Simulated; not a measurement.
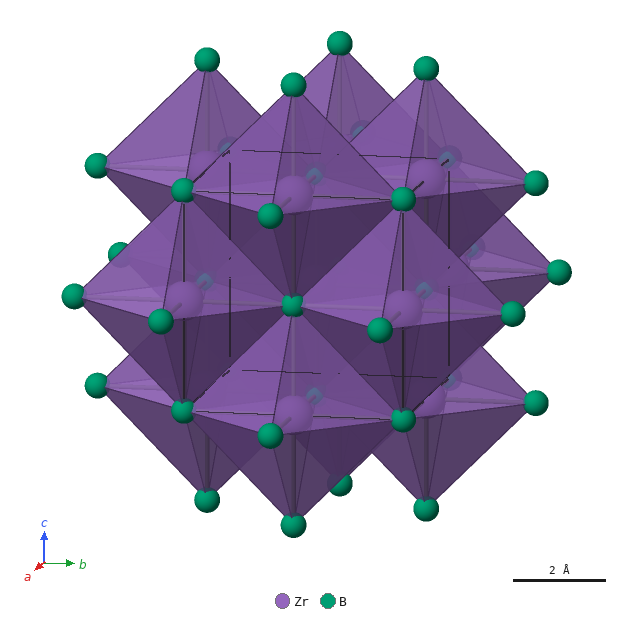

Structure drawing (polyhedral), viewed slightly off an axis. The conventional unit cell is drawn as a box. Some neighbours outside the box are added.

ZrB, rock salt (NaCl type), space group Fm-3m (No. 225), a = 4.904 Å, b = 4.904 Å, c = 4.904 Å, α = 90.00°, β = 90.00°, γ = 90.00°. The model was built from a structure type known for this compound. The cell was then set to another volume. A calculation with the program used it as input.

This one geometry was computed with an electronic-structure code (DFT, plane waves, PAW) at five levels of theory: PBE, PBE with spin-orbit coupling, LDA, r2SCAN and PBEsol.

Which level gives the highest pressure at this volume, and what does that say about its equilibrium volume?

Highest: r2SCAN (0.7 GPa), which points to the largest equilibrium volume. Lowest, with the smallest volume: LDA (-7.3 GPa). Levels within 0.5 GPa of each other can't be told apart.

How does the band gap change with the level of theory?

All levels give a metal.

Collect the results in a table.

| level | cutoff (eV) | k-mesh of the run's cell | gap (eV) | pressure (GPa) |
| --- | --- | --- | --- | --- |
| PBE | 420 | 12×12×12 | metal | 0.0 |
| PBE with spin-orbit coupling | 420 | 12×12×12 | metal | 0.0 |
| LDA | 420 | 12×12×12 | metal | -7.3 |
| r2SCAN | 500 | 12×12×12 | metal | 0.7 |
| PBEsol | 420 | 12×12×12 | metal | -4.1 |

Gaps are taken on the k-mesh, the band path or extra points of each run.

Wall-clock times with 2 atoms in the input: PBE single point, 0.88 s; LDA single point, 1.1 s; PBEsol single point, 1.2 s; r2SCAN single point, 2.9 s; PBE single point with spin-orbit coupling, 6.9 s. They ran on 2 threads of Arm Neoverse V1. Each time covers all that its run computed. The hosts were shared with other jobs. The program was a development build.
